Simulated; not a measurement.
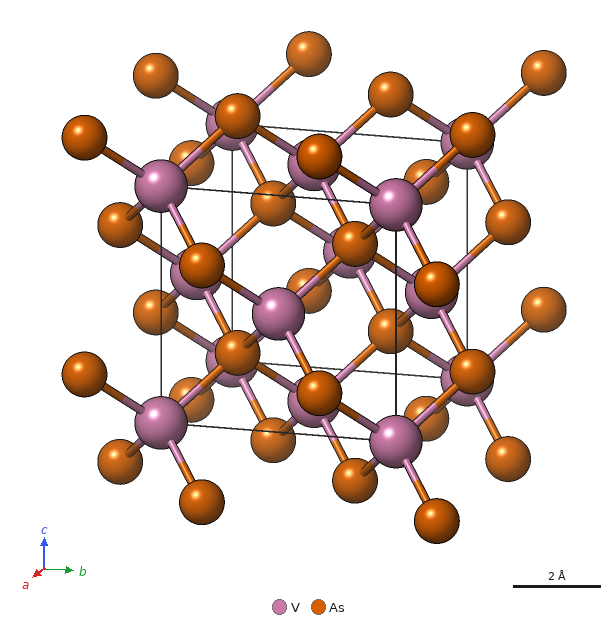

An orthographic ball-and-stick view of the structure, slightly off an axis. The wireframe shows the conventional unit cell. Atoms just outside the outline that bond to atoms inside are added. Cell: a = 5.67 Å, b = 5.67 Å, c = 5.67 Å, α = 90.00°, β = 90.00°, γ = 90.00°.

About the cell: it is a generated cell, made by putting these elements into a known structure type (the compound may or may not exist in this form), and it is unrelaxed. It went into a calculation with the program.

### Describe the crystal.

It has the composition VAs. The symmetry is that of F-43m (No. 216), on a face-centred cubic lattice. Its structure type: zinc blende (sphalerite type). One cell contains 4 V, 4 As, 8 atoms in all. V bonds to four As in a tetrahedral arrangement at about 2.5 Å. Each As atom has four V in a tetrahedral arrangement at about 2.5 Å around it. The bonds build a three-dimensional framework.

Level of theory and settings: DFT, PAW plane waves, LDA+U, a 420 eV plane-wave basis, k-points about 0.28 Å⁻¹ apart, Fermi-Dirac smearing of 0.038 eV, U_eff = 3.01 eV on V d, collinear spins.

### Which atoms carry magnetic moments in this run, and how do they order?

The state reached has parallel main moments. Sizes: V 2.0 μB; net moment 4.0 μB in the run's cell of 4 atoms.

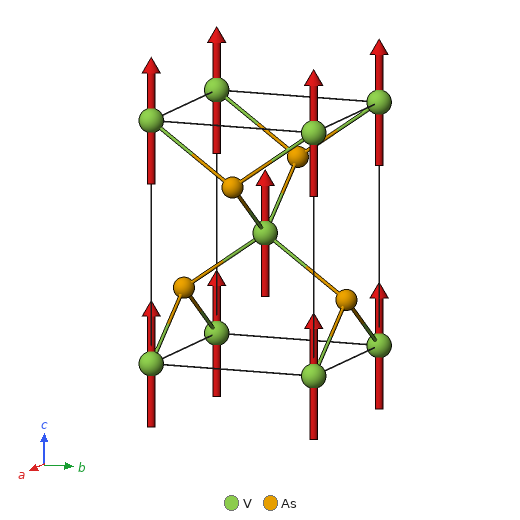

Site moments above 0.25 μB as arrows, small induced ones on non-metal atoms left out (red along the largest or up, blue against, purple across). The run's cell of 4 atoms is drawn, so axes and origin can differ from the first picture.

### Is it conducting or gapped at this level?

No gap: in this calculation bands cross the Fermi level.

### What charge does Bader's analysis assign to each element?

V +1.08 e; As -1.08 e.

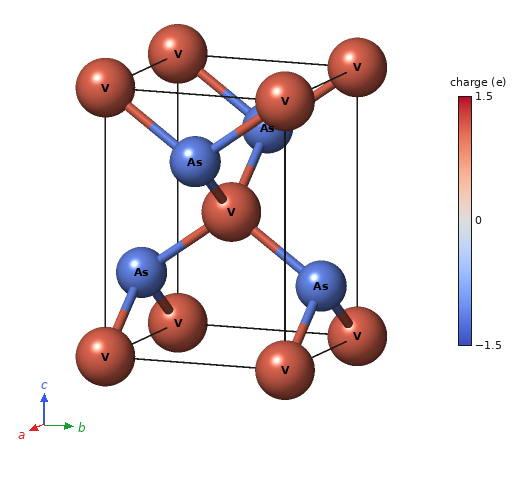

The atoms coloured by those charges. The run's cell of 4 atoms is drawn, so axes and origin can differ from the first picture.

### Does the calculation find this structure at rest?

No. All forces vanish to within 0.01 eV/Å. The pressure is -0.8 GPa, so the cell would contract.

Timing: the run behind this (4 atoms in its input) took 86 s of wall time on one thread (processor not recorded). The program was a development build.
